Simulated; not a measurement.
**Cu$_{2}$Ni$_{3}$: density, localisation and related maps**

```xyz
15
Lattice="2.4839 0.0000 0.0000 -1.2419 2.1511 0.0000 0.0000 0.0000 30.6210" Properties=species:S:1:pos:R:3 pbc="T T T"
Cu    0.0000    0.0000    3.0551
Cu    1.2419    0.7170   13.2620
Cu    0.0000    1.4341   23.4689
Cu    1.2419    0.7170    7.1522
Cu    0.0000    1.4341   17.3591
Cu    0.0000    0.0000   27.5660
Ni    1.2419    0.7170    0.9952
Ni    0.0000    1.4341   11.2024
Ni    0.0000    0.0000   21.4093
Ni    0.0000    0.0000    9.2117
Ni    1.2419    0.7170   19.4186
Ni    0.0000    1.4341   29.6258
Ni    0.0000    1.4341    5.1036
Ni    0.0000    0.0000   15.3105
Ni    1.2419    0.7170   25.5174
```

Space group R-3m; a structure generated by program, which may or may not match a known phase; changed on purpose from its base cell (volume × 0.97, shape and atoms relaxed); computed pressure about 6 GPa in this cell; spin-polarised.

Theory: DFT PBE, scalar-relativistic, plane waves, PAW.

The density is the valence pseudo-density of a PAW calculation; it isn't the true density close to the nuclei.

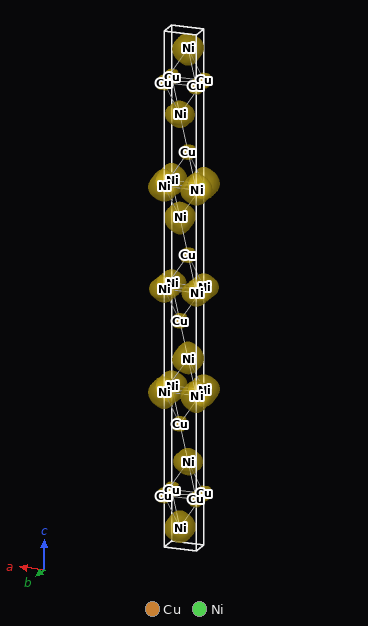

Figure 1. Isosurfaces of the magnetisation density (up minus down) at +0.01 (yellow) and −0.01 e/Å³ (cyan), seen at an oblique angle. Sticks mark near contacts.

### Which atoms carry the moments, and with what signs?

The largest spin moments sit on Ni: +0.5 μB (×6) in one cell of 15 atoms, with smaller moments on other sites: Ni (up to +0.22 μB): parallel moments (a ferromagnetic arrangement) in this solution. The cell of the calculation (5 atoms) carries 1.1 μB of net spin moment. Only one sign reaches the isovalue.

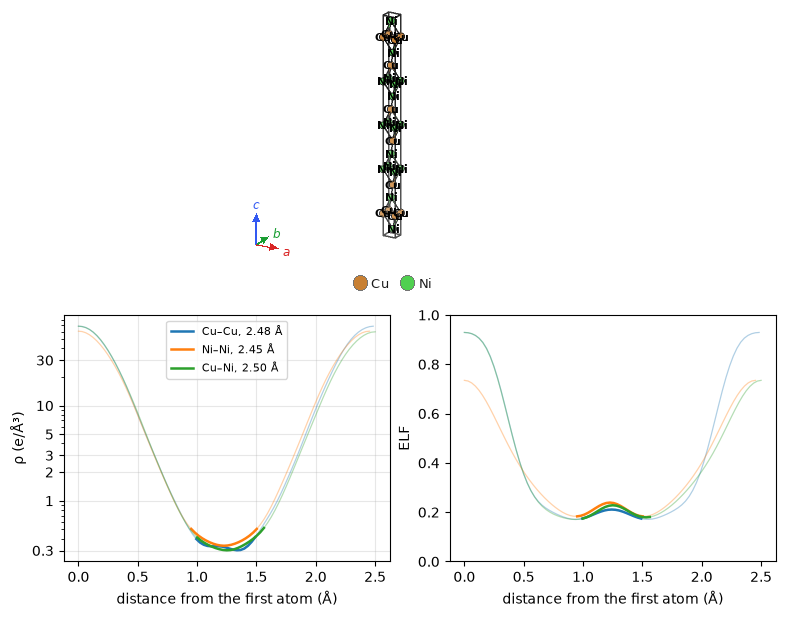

Figure 2. Valence electron density and ELF along straight lines between neighbouring atoms. Thin, pale parts lie inside the atomic spheres. The structure is drawn too.

### What can be read from the curves?

Cu–Cu (2.48 Å): the density is about 0.32 e/Å³ at the midpoint; the ELF is about 0.20 at the midpoint (no localised pair shows between them).
Ni–Ni (2.45 Å): the density is about 0.34 e/Å³ at the midpoint; the ELF is about 0.25 at the midpoint (no shared electron pair shows on this line).
Cu–Ni (2.50 Å): ρ is about 0.3 e/Å³ halfway; the ELF is about 0.25 at the midpoint: no shared electron pair shows on this line.

### Does the calculation give a band gap?

It is gapless in this calculation (a metal or semimetal).

Time and hardware: the PBE fixed-volume relaxation behind this (5 atoms in its input) needed 3.5 min of wall time on 4 threads of Intel Xeon 6975P-C (Granite Rapids), with a peak memory of 2.5 GiB. Launch command: `dft run input.yaml --threads 4 --pin off --max-ram 8192MiB --backend cpu --events-out ev --progress --plain --runs-dir out`. The host was shared, so the time is rough. The program was a development build.
